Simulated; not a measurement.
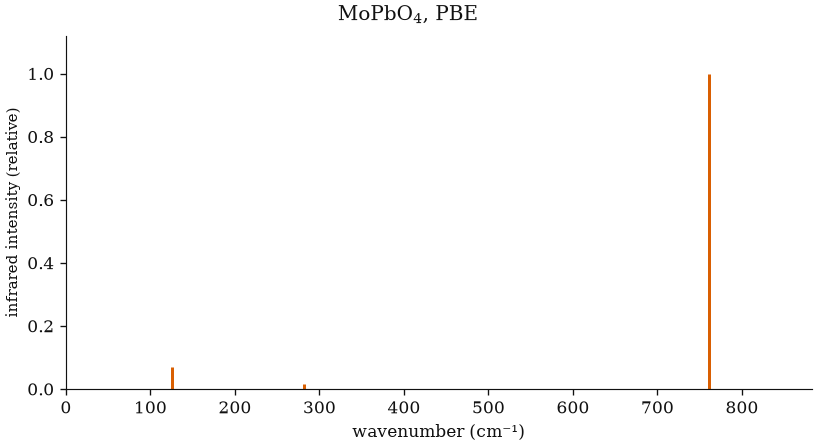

The figure shows the infrared spectrum of the zone-centre phonons for MoPbO₄, space group F-43m (No. 216) (cell built by us, not taken from a database). The spectrum is scaled to its strongest line. These are zero-field (TO) frequencies; inactive modes don't show.

Starting cell:
```
Mo Pb O
1.0
     0.00000    4.82044    4.82044
     4.82044    0.00000    4.82044
     4.82044    4.82044    0.00000
Mo Pb O
1 1 4
Direct
  0.75000 0.75000 0.75000
  0.00000 0.00000 0.00000
  0.85639 0.43084 0.85639
  0.43084 0.85639 0.85639
  0.85639 0.85639 0.43084
  0.85639 0.85639 0.85639
```

Computed with an electronic-structure code: infrared-active and silent optical phonons at the zone centre of an insulator with atoms at rest in the given cell, intensity summed over the level, zero macroscopic field, imaginary frequencies are negative; PAW. Level: PBE, no spin polarisation.

wave cutoff 420 eV; k mesh 4×4×4; occupations fixed; pressure 0 GPa.

Question: Which are the strongest infrared lines?

Answer: The strongest infrared line is at 761.1 cm⁻¹, followed by 125.7 (7 % of it).

Run time: the PBE phonon run behind this took 2.1 min of wall time on one thread of AMD EPYC 7R43 (Zen 3), with a peak memory of 1.1 GiB. Launch command: `dft run input.yaml --threads 1 --pin off --max-ram 2560MiB --backend cpu --events-out ev --progress --plain --runs-dir out`. The host was shared, and the program was a development build.
